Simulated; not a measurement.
## Electronic structure of Zn3CdS4 in real space

Input file:

```
crystal:
  lattice:
    - [6.3612866522, 0.0, -0.0051728236]
    - [0.0, 3.857714082, 0.0]
    - [-0.0097743761, 0.0, 6.7392483063]
  atoms:
    - { symbol: Zn, position: [0.49751741, 0.5, 0.1682131045] }
    - { symbol: Zn, position: [-0.0006290669, 0.5, 0.839629358] }
    - { symbol: Zn, position: [-0.0015485444, 0.0, 0.3274441667] }
    - { symbol: Cd, position: [0.4935508815, 0.0, 0.6629838483] }
    - { symbol: S, position: [0.0986671719, 0.0, 0.6643108362] }
    - { symbol: S, position: [0.1292297198, 0.5, 0.167864449] }
    - { symbol: S, position: [0.6358888117, 0.5, 0.8536995793] }
    - { symbol: S, position: [0.6309226164, 0.0, 0.315855658] }
kpoints:
  mp_grid: { grid: [4, 8, 4] }
  band_path:
    path:
      - [0.0, 0.0, 0.0]
      - [0.0, 0.5, 0.0]
      - [0.0, 0.5, 0.5]
      - [0.0, 0.0, 0.5]
      - [-0.5, 0.0, 0.5]
      - [-0.5, 0.5, 0.5]
      - [-0.5, 0.5, 0.0]
      - [-0.5, 0.0, 0.0]
    npoints: 1
hamiltonian:
  xc: r2scan
  dispersion: rvv10
scf:
  occupations: { method: fermi_dirac, width: 0.03 }
  n_extra_bands: 6
output:
  forces: true
  stress: true
  eigenvalues: true
  write_density: true
  write_potential: true
  elf: true
  volumetric_format: npy
```

Launched as:

```sh
dft run input.yaml --threads 4 --pin off --max-ram 4608MiB --backend cpu --events-out ev --progress --plain --runs-dir out
```

Below, planes, directions and counts refer to the conventional cell (a = 6.36 Å, b = 3.86 Å, c = 6.74 Å, α = 90.00°, β = 90.13°, γ = 90.00°).

Space group Pm; a cell that goes back to a database of computed crystals (as listed there, or changed since), not necessarily the ambient phase; started from the Al3GaN4-6 prototype, which need not be the ambient phase.

All numbers below come from DFT, r2SCAN+rVV10, plane waves, PAW.

In a PAW calculation such maps are meaningful between the atoms, not at the nuclei.

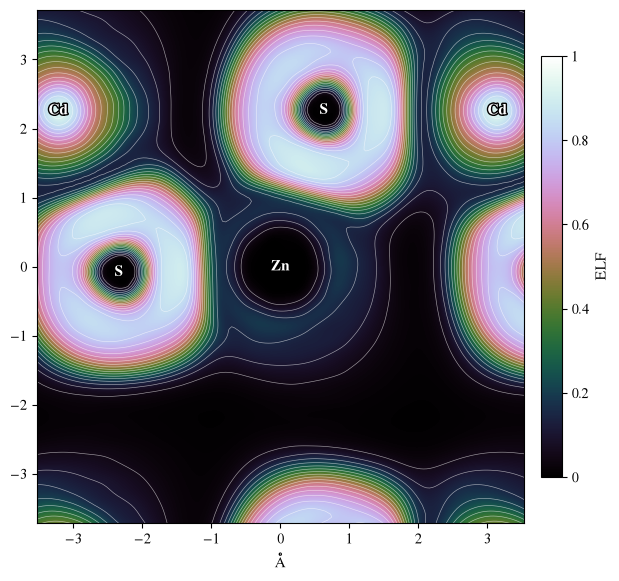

Figure 1. Electron localisation function on the (010) plane of the conventional cell.

Question: Interpret the plot.

Answer:
- Atoms in the plane: Zn, Cd and S.
- Cd–S (2.50 Å): the ELF peaks at about 0.90 in the valence shell of S, 0.8 Å from its nucleus, and is about 0.35 at the midpoint.
- Zn–S (2.34 Å): the ELF peaks at about 0.90 in the valence shell of S, 0.9 Å from its nucleus, and is about 0.55 at the midpoint.
- The features right at Cd lie inside the PAW spheres, where the map follows smoothed inner orbitals and isn't to be read closely.

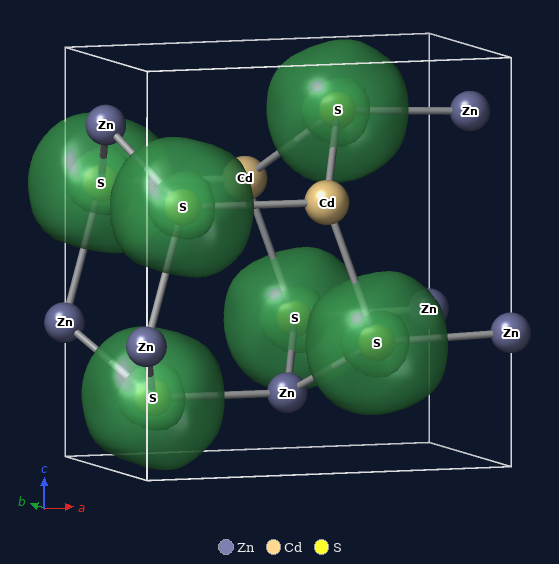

Figure 2. Isosurface of the electron localisation function at 0.7 (green), seen slightly off an axis. Only the valence region is drawn (cores and ρ < 0.01 e/Å³ removed). Sticks mark near contacts.

Question: What do the ELF domains correspond to?

Answer: The surface consists of four regions wrapped around S (the valence shell of each), counted in one cell of 8 atoms. Any copies at cell faces, edges or corners count once. Profiles from the grid: Zn–S (2.30 Å): the ELF peaks at about 0.90 in the valence shell of S, 0.8 Å from its nucleus, and is about 0.55 at the midpoint. Cd–S (2.49 Å): the ELF peaks at about 0.90 in the valence shell of S, 0.8 Å from its nucleus, and is about 0.35 at the midpoint.

Question: Metal or insulator at this level of theory?

Answer: It is gapped, with a Kohn–Sham gap of 2.3 eV at the computed k-points, an upper bound to the gap of this method.

The r2SCAN+rVV10 single point behind this (8 atoms in its input) took 32 s on 4 threads of Arm Neoverse V2, with a peak memory of 1.1 GiB. The host was shared, so the time is rough. The program was a development build.
